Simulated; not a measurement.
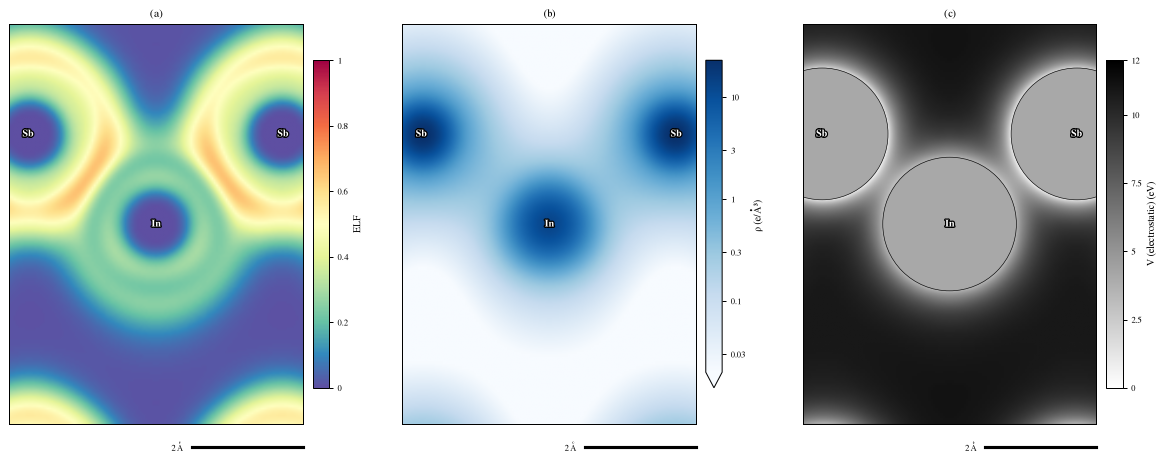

Figure 1: InSb. (a) electron localisation function; (b) valence pseudo-density; (c) electrostatic potential (local pseudopotential plus Hartree) felt by an electron on the (010) plane of the conventional cell. Grey discs cover the atomic cores in the potential map.

Space group Imm2; a generated structure, not necessarily the stable one.

Method: DFT PBE, scalar-relativistic, plane waves, PAW.

In a PAW calculation such maps are meaningful between the atoms, not at the nuclei.

The calculation's input:

```
crystal:
  lattice:
    - [4.5820519421, 0.0, 0.0]
    - [0.0, 6.48, 0.0]
    - [0.0, 0.0, 4.6736929809]
  atoms:
    - { symbol: In, position: [0.0, 0.0, 0.0] }
    - { symbol: Sb, position: [0.5, 0.25, 0.0] }
    - { symbol: In, position: [0.5, 0.5, 0.5] }
    - { symbol: Sb, position: [0.0, 0.75, 0.5] }
scf:
  occupations: { method: gaussian, width: 0.01 }
  n_extra_bands: 4
output:
  write_density: true
  write_potential: true
  elf: true
  volumetric_format: npy
kpoints:
  mp_grid: { grid: [6, 4, 6] }
hamiltonian:
  xc: pbe
```

Launched as:

```sh
dft run input.yaml --threads 4 --pin off --max-ram 11264MiB --backend cpu --events-out ev --progress --plain --runs-dir out
```

Below, planes, directions and counts refer to the conventional cell (a = 4.58 Å, b = 4.67 Å, c = 6.48 Å, α = 90.00°, β = 90.00°, γ = 90.00°).

> What do the fields say about this system?

The plane passes through In and Sb nuclei. In–Sb (2.81 Å): ρ is about 0.36 e/Å³ halfway; the ELF peaks at about 0.65 between the atoms. Between the atoms the lowest density in this plane is 0.008 e/Å³. Outside the cores the potential energy rises away from the atoms and is highest about 2.8 Å from the nearest atoms; its zero is arbitrary.

Run time: the PBE single point behind this (4 atoms in its input) took 2.5 s (wall time) on 4 threads of Intel Xeon 6975P-C (Granite Rapids), with a peak memory of 0.53 GiB. The host was shared, and the program was a development build.
